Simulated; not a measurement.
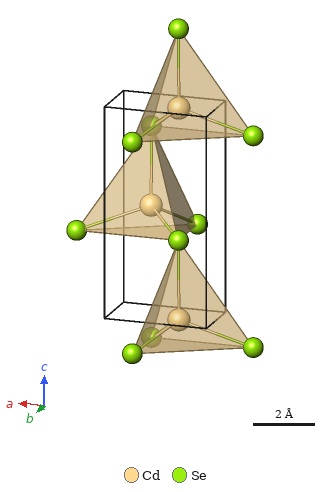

Fig. 1: The structure (polyhedral view of the cell of the calculation, seen at an oblique angle; polyhedra are completed across the faces of the cell).

# Band-structure calculation of CdSe (part 1 of 2)

CdSe (Cmc2₁, 4 atoms in the cell), computed with DFT, HSE06, plane waves, PAW, no spin polarisation (unnamed code).

The structure was built on a prototype by a generator. The geometry comes from this level: r2SCAN (a point of a series of strains). It belongs to a series of runs on one base structure; here: uniaxial_x strain -1.0%.

Input
```yaml
crystal:
  lattice:
    - [4.2973164254, 0.0, 0.0]
    - [-2.1486582127, 3.7591769621, 0.0]
    - [0.0, 0.0, 7.0766459854]
  atoms:
    - { symbol: Cd, position: [0.3329848799, 0.6659697597, 8.91783e-05] }
    - { symbol: Cd, position: [0.6670151201, 0.3340302403, 0.5000891783] }
    - { symbol: Se, position: [0.3351368594, 0.6702737189, 0.3749108217] }
    - { symbol: Se, position: [0.6648631406, 0.3297262811, 0.8749108217] }
kpoints:
  mp_grid: { grid: [6, 6, 4] }
  band_path:
    path:
      - [0.0, 0.0, 0.0]
      - [0.5, 0.0, 0.0]
      - [0.3333333333, 0.3333333333, 0.0]
      - [0.0, 0.0, 0.5]
      - [0.5, 0.0, 0.5]
      - [0.3333333333, 0.3333333333, 0.5]
    npoints: 1
hamiltonian:
  xc: hse06
scf:
  occupations: { method: fixed }
  n_extra_bands: 5
output:
  forces: true
  stress: true
  eigenvalues: true
  write_density: true
  write_potential: true
  elf: true
  volumetric_format: npy
```

Run on 4 threads of Intel Xeon @ 2.70GHz, 189 GiB of memory available, shared host.

Launched with:
```bash
dft run input.yaml --threads 4 --pin off --max-ram 4608MiB --backend cpu --events-out ev --progress --plain --runs-dir out
```

Output
```
Warning: output.stress: scf.convergence.dr2_threshold = 1e-7 eV (the SCF's general default) is looser than the 4e-10 eV advised for a printed stress (1e-10 eV for each atom of the cell: 4). What an SCF threshold leaves in a stress goes as its square root, and in the free energy as the threshold itself, and one threshold admits the most on a small cell: of the crystals measured, under no hybrid functional and no lock of the moments, on runs that ended without the residual-converged pass, on stresses that held no estimate of that error, the worst erred by over 100 MPa in a component at 1e-7 eV an atom and by under 5 at 1e-10. Set scf.convergence.dr2_threshold to 4e-10 eV or tighter. The threshold is an SCF's pass mark: one that does not reach it within its budget of iterations ends unconverged, or closes short of it on a stop that the run arms, and scf.convergence.dr2_threshold's page says what that costs each kind of run
Warning: output.stress: scf.exx.energy_threshold = 1e-6 eV is looser than the 4e-8 eV advised for a stress under a hybrid functional (1e-8 eV for each atom of the cell: 4). Every SCF of the exchange loop can meet its threshold on dr2 while the loop round them stops early: no threshold on dr2 bounds what that leaves in the stress. Set scf.exx.energy_threshold to 4e-8 eV or tighter. The threshold is the loop's pass mark: a loop that does not reach it within its budget of cycles ends unconverged, and scf.exx.energy_threshold's page has the law
scf.n_extra_bands = 5 over 36 filled bands (N_el = 72.0): the run solves 41 bands
Engine: dft, x86_64-unknown-linux-gnu
Pseudopotentials: kind: paw
Pseudopotential: Cd, paw, valence charge 20, recommended cutoff 420 eV (normal), Cd.paw
Pseudopotential: Se, paw, valence charge 16, recommended cutoff 420 eV (normal), Se.paw
Functional definition: HSE06
  parameter a = 0.25
  parameter omega = 0.11/bohr
  exchange = pbe_x - a*pbe_x_sr(omega) + a*exact_x_sr(omega)
  correlation = pbe_c
davidson cushion auto → on  (no smearing: the cushion is to keep the highest requested band from converging to the state above it; pin scf.eigensolver.cushion to override)
Crystal: 4 atoms, lattice volume = 114.319 Å³
Basis set: ecut = 420 eV, 2253 PW (Γ), exchange–correlation on 60×60×96 points (8 copies of the dense FFT grid, shifted against one another)
Bands: 41, of which v1, the nominal top of the filled ones, is band 36 counted from 1 (35 counted from 0)
Symmetry: 4 space group operations
Space group: Cmc21 (ITA 36), of the structure as read, at distance tolerance 4.9e-5 Å
k-points: 39 of 144 (time reversal used)
Non-local potential: Cd, projectors of the file, l = 0: 3, l = 1: 2, l = 2: 2, l = 3: 1
Non-local potential: Se, projectors of the file, l = 0: 2, l = 1: 2, l = 2: 3, l = 3: 1
PAW form: soft (Blöchl's): semilocal exchange-correlation on the pseudo side does not see the compensation charge
PAW frozen core: Cd, regenerated for the run's functional, and the local potential with it (the file was generated under x = pbe(κ = 0.804, μ = 0.2195149727645171), c = pbe(β = 0.06672455060314922))
PAW frozen core: Se, regenerated for the run's functional, and the local potential with it (the file was generated under x = pbe(κ = 0.804, μ = 0.2195149727645171), c = pbe(β = 0.06672455060314922))
PAW one-centre angular grid: Cd, 590 points (default); XC on 64 Gauss nodes
PAW one-centre angular grid: Se, 590 points (default); XC on 64 Gauss nodes
Initial density: superposition of atomic densities (neutral atoms: chi_scale 0, normalization atom), corrected by the library's trained network
Initial wavefunctions: pseudopotential atomic-orbital guess
Functional: x = pbe(κ = 0.804, μ = 0.2195149727645171), c = pbe(β = 0.06672455060314922), warm-up for x = pbe(κ = 0.804, μ = 0.2195149727645171) + 0.25 (exact − pbe) at short range (hse, ω = 0.20786987370883472 Å⁻¹), c = pbe(β = 0.06672455060314922); HSE06 as pw.x's `hse` composes it (authors' and Libxc's form: `xc: wpbeh`)
SCF iter   1: F=—  HF=-27449.554911 eV  |F-HF|=—  |Δ(HF+E_count)|=         —  Δρ=1.32e-3  dr2=2.99e-3  ethr=1.77e-3  ⟨swp⟩=8.1  Hψ=6720  notcnv=0
preconditioner: auto → none  [insulator: Δε(μ)=0.589 eV  Ē_g=11.018 eV  n_scr=34 (ndim 8)  ℏωp=20.8 eV  f_vac=0.207]
iter 2 solved again at ethr=1.39e-7 eV; its pass at ethr=4.15e-6 eV (dr2=1.00e-4 eV) is discarded
SCF iter   2: F=—  HF=-27449.554386 eV  |F-HF|=—  |Δ(HF+E_count)|=   5.25e-4  Δρ=3.27e-4  dr2=9.90e-5  ethr=1.39e-7  ⟨swp⟩=3.0  Hψ=8725  notcnv=0  defer=1
SCF iter   3: F=-27449.554491 eV  HF=-27449.554443 eV  |F-HF|=4.86e-5  |Δ(HF+E_count)|=   5.67e-5  Δρ=1.45e-4  dr2=1.96e-5  ethr=1.37e-7  ⟨swp⟩=3.2  Hψ=4457  notcnv=0
SCF 1 stopped early in 3 iterations: F = -27449.554491 eV  dr2 = 1.96e-5
  greatest PAW one-centre occupation: 1.000 electrons in one spin orbital (limit 2), on the Cd atom at site 1 (counted from 0), in its partial waves of l = 0
Initial density: handed on by an earlier stage of this run
Initial wavefunctions: those handed on with the density
Functional: x = pbe(κ = 0.804, μ = 0.2195149727645171) + 0.25 (exact − pbe) at short range (hse, ω = 0.20786987370883472 Å⁻¹), c = pbe(β = 0.06672455060314922); HSE06 as pw.x's `hse` composes it (authors' and Libxc's form: `xc: wpbeh`)
Exchange kernel: α = 0.2500, screened, ω = 0.2079 Å⁻¹, Wigner–Seitz truncation, v(0) = 1046.8836 eV·Å³, q-mesh 6×6×4, nearest image of the exchange supercell L = 25.78 Å, pair-density grid 20×20×32, without the augmentation charges, whose exchange is taken in its separable form by FFT convolution over the k-point mesh (sized by the pseudopotential files, 25×27×48 at the most), smooth part of the exact exchange by density-matrix convolution
Frozen-core exchange: fock
SCF iter   1: F=—  HF=-27460.269332 eV  |F-HF|=—  |Δ(HF+E_count)|=         —  Δρ=6.16e-3  dr2=3.50e-2  ethr=2.72e-7  ⟨swp⟩=7.7  Hψ=8312  notcnv=0
preconditioner: auto → none  [insulator: Δε(μ)=1.486 eV  Ē_g=12.919 eV  n_scr=34 (ndim 8)  ℏωp=20.8 eV  f_vac=0.205]
SCF iter   2: F=—  HF=-27460.252242 eV  |F-HF|=—  |Δ(HF+E_count)|=   1.71e-2  Δρ=2.34e-3  dr2=3.78e-3  ethr=2.72e-7  ⟨swp⟩=4.0  Hψ=6435  notcnv=0
SCF iter   3: F=—  HF=-27460.270149 eV  |F-HF|=—  |Δ(HF+E_count)|=   1.79e-2  Δρ=1.57e-3  dr2=1.70e-3  ethr=2.72e-7  ⟨swp⟩=4.0  Hψ=6413  notcnv=0
SCF iter   4: F=—  HF=-27460.269860 eV  |F-HF|=—  |Δ(HF+E_count)|=   2.89e-4  Δρ=5.12e-4  dr2=1.97e-4  ethr=2.72e-7  ⟨swp⟩=3.4  Hψ=5167  notcnv=0
SCF iter   5: F=—  HF=-27460.269853 eV  |F-HF|=—  |Δ(HF+E_count)|=   6.94e-6  Δρ=2.00e-5  dr2=4.53e-5  ethr=1.93e-7  ⟨swp⟩=2.0  Hψ=3549  notcnv=0
SCF iter   6: F=—  HF=-27460.270201 eV  |F-HF|=—  |Δ(HF+E_count)|=   3.48e-4  Δρ=1.55e-4  dr2=2.64e-5  ethr=8.51e-10  ⟨swp⟩=5.1  Hψ=6834  notcnv=0
SCF iter   7: F=-27460.270193 eV  HF=-27460.270192 eV  |F-HF|=6.71e-7  |Δ(HF+E_count)|=   9.10e-6  Δρ=1.87e-5  dr2=1.32e-6  ethr=8.51e-10  ⟨swp⟩=4.1  Hψ=5798  notcnv=0
SCF 2 stopped early in 7 iterations: F = -27460.270193 eV  dr2 = 1.32e-6
  Residual-converged pass: ⟨swp⟩=2.1  Hψ=3345  notcnv=0  max |occ|·‖R‖ = 5.7e-6 eV (tolerance 6.7e-6 eV)  dr2=1.32e-6  dr2_onsite=6.53e-8  max |Δocc| = 0.0e0
  greatest PAW one-centre occupation: 1.001 electrons in one spin orbital (limit 2), on the Cd atom at site 1 (counted from 0), in its partial waves of l = 1
hybrid outer 1: dexx = +2.096e-2 eV, tail = 1.30e-4 eV
Exchange kernel: α = 0.2500, screened, ω = 0.2079 Å⁻¹, Wigner–Seitz truncation, v(0) = 1046.8836 eV·Å³, q-mesh 6×6×4, nearest image of the exchange supercell L = 25.78 Å, pair-density grid 20×20×32, without the augmentation charges, whose exchange is taken in its separable form by FFT convolution over the k-point mesh (sized by the pseudopotential files, 25×27×48 at the most), smooth part of the exact exchange by density-matrix convolution
Frozen-core exchange: fock
SCF iter   1: F=—  HF=-27460.270664 eV  |F-HF|=—  |Δ(HF+E_count)|=         —  Δρ=5.05e-5  dr2=1.25e-6  ethr=9.04e-7  ⟨swp⟩=3.1  Hψ=3684  notcnv=0
preconditioner: auto → none  [insulator: Δε(μ)=1.541 eV  Ē_g=12.868 eV  n_scr=34 (ndim 8)  ℏωp=20.8 eV  f_vac=0.209]
SCF iter   2: F=—  HF=-27460.270665 eV  |F-HF|=—  |Δ(HF+E_count)|=   1.18e-6  Δρ=1.58e-5  dr2=1.55e-7  ethr=1.59e-9  ⟨swp⟩=4.0  Hψ=6131  notcnv=0
SCF iter   3: F=—  HF=-27460.270666 eV  |F-HF|=—  |Δ(HF+E_count)|=   5.80e-7  Δρ=3.52e-6  dr2=2.91e-8  ethr=9.73e-11  ⟨swp⟩=4.6  Hψ=5417  notcnv=0  defer=1
SCF iter   4: F=—  HF=-27460.270666 eV  |F-HF|=—  |Δ(HF+E_count)|=   4.84e-8  Δρ=2.66e-6  dr2=5.19e-9  ethr=2.39e-11  ⟨swp⟩=4.0  Hψ=5282  notcnv=0
SCF iter   5: F=-27460.270666 eV  HF=-27460.270666 eV  |F-HF|=7.60e-10  |Δ(HF+E_count)|=   3.22e-9  Δρ=7.11e-7  dr2=7.48e-10  ethr=6.78e-12  ⟨swp⟩=3.4  Hψ=5181  notcnv=0
SCF 3 converged in 5 iterations: F = -27460.270666 eV  dr2 = 7.48e-10
  Residual-converged pass: ⟨swp⟩=2.0  Hψ=3002  notcnv=0  max |occ|·‖R‖ = 5.8e-7 eV (tolerance 6.3e-7 eV)  dr2=7.52e-10  dr2_onsite=9.68e-10  max |Δocc| = 0.0e0
  greatest PAW one-centre occupation: 1.001 electrons in one spin orbital (limit 2), on the Cd atom at site 0 (counted from 0), in its partial waves of l = 1
```

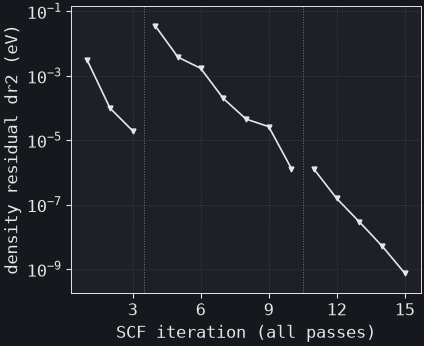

Fig. 2: Convergence of the self-consistent field: density residual dr2 against the SCF iteration. The run starts with a semilocal functional; after that each stretch between dotted lines is one SCF of the hybrid functional between two exact rebuilds of the exchange operator by the outer loop. Early passes are stopped at a loose threshold. The passes take 3, 7 and 5 iterations.

```
hybrid outer 2: dexx = +9.641e-7 eV, tail = 6.44e-8 eV, Δε = 3.09e-3 eV (about 1.06e-4 eV left of the loop's levels), ΔF = 8.74e-4 eV/Å (tail 4.25e-4)
NSCF: frozen V_eff on 6 k-points
hybrid SCF converged: 2 outer / 12 inner (+3 warm-up), last move |dexx| = 9.64e-7 eV, tail = 6.44e-8 eV
Stability not checked: this state was not tested for a lower state beside it, because the functional holds exact exchange (a hybrid, or Hartree-Fock), whose exchange loop this test does not read (fock_operator; see scf.lower_state_search)
Free energy (F): -27460.270666 eV
Frozen-core exchange: fock
Harris-Foulkes:  -27460.270666 eV  (|F-HF|=7.60e-10)
Internal energy: -27460.270666 eV  (E = F + TS)
E sigma→0 (E₀):  -27460.270666 eV
Fermi energy:    6.700998 eV
--- Per-component energies (eV) ---
  E_band       = -2003.395123
  E_kinetic    = 1247.772781
  E_local      = -12856.988499  (includes V_loc(G=0)·N_el)
  E_nonlocal   = -1124.116213
  E_hartree    = 6116.583829
  E_xc         = -449.266279
  E_vxc        = -507.898600  (∫ρ·V_xc dr)
  E_exx        = -313.222810  (= α·E_x^exact, valence–valence)
  E_paw        = -11797.854131  (= ΣΔE_a)
  E_vpaw       = -368.889011  (= ΣTr[D̂ρ^β])
  E_aug_tail   = -0.001177  (compensation charges beyond the density's cutoff)
  E_ewald      = -8279.832198
  E_core_change = -3.345970  (= ΣΔE_core)
  E_smearing   = -0.000000  (= −TS)
  E_closure    = 0.000000  (closes the sum)
  Σ components = -27460.270666   (vs F -27460.270666, Δ=-3.64e-12)
--- Forces (eV/Å), atoms counted from 1 ---
  atom   1  Cd    -0.00000000    -0.00105298    -0.00180591
  atom   2  Cd     0.00000000     0.00105298    -0.00180591
  atom   3  Se    -0.00000000    -0.00232428     0.00176966
  atom   4  Se     0.00000000     0.00232428     0.00176966
  max |Σ_I F_I| component: 7.25e-5 eV/Å
--- Stress (GPa, compression-positive) ---
        0.986543       0.000000       0.000000
        0.000000       0.694407       0.000000
        0.000000       0.000000       0.615584
  P = ⅓ Tr σ = 0.7655 GPa (7.655 kbar)
--- Band table (eV; the first three rows and the last of 39) ---
```

Cost: the HSE06 single point behind this (4 atoms in its input) took 4.5 min on 4 threads of Intel Xeon at 2.7 GHz. The machine was shared, so the time is rough. The unnamed code was a development build.
